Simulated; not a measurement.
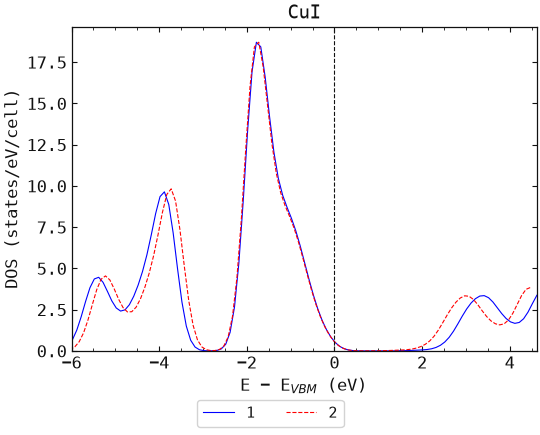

Total densities of states of CuI (wurtzite type before straining), space group Cmc2_1, 4 atoms in the primitive cell, relaxed with r2SCAN, then under +2.5 % uniaxial x strain (a = 4.35 Å, b = 4.27 Å, c = 7.00 Å, α = 90.00°, β = 90.00°, γ = 120.62°), by two methods on the same cell. The DOS curves are built from the levels of the k mesh with Gaussians 0.55 eV wide, which also blur the band edges; ripples of that width can come from the mesh. Each is counted from its own valence-band top.

**Which curve is which? The methods: r2SCAN, PBE.**

1 is r2SCAN; 2 is PBE. r2SCAN gives a gap of 1.64 eV and PBE gives a gap of 1.14 eV.

Settings. r2SCAN: built-in PAW set, no spin polarisation, no spin-orbit coupling, 12×12×4 k mesh, 500 eV cutoff, fixed occupations. PBE: built-in PAW set, no spin polarisation, no spin-orbit coupling, 12×12×4 k mesh, 420 eV cutoff, Fermi-Dirac smearing of 0.02 eV.

Gaps are the smallest over all k points computed. Spin-orbit coupling is left out, which matters for I. LDA, GGA and most meta-GGA functionals understate gaps. The usual form of CuI is zincblende. r2SCAN: the PAW data sets were made with another functional.

Wall time of the runs with 4 atoms in the input: PBE single point, 62 s; r2SCAN single point, 2.2 min. They ran on 2 threads (processor not recorded). Launch command: `dft run input.yaml --threads 2 --pin off --max-ram 2211MiB --backend cpu --events-out ev --progress --plain --runs-dir out`. Each time covers all that its run computed. The program was a development build.
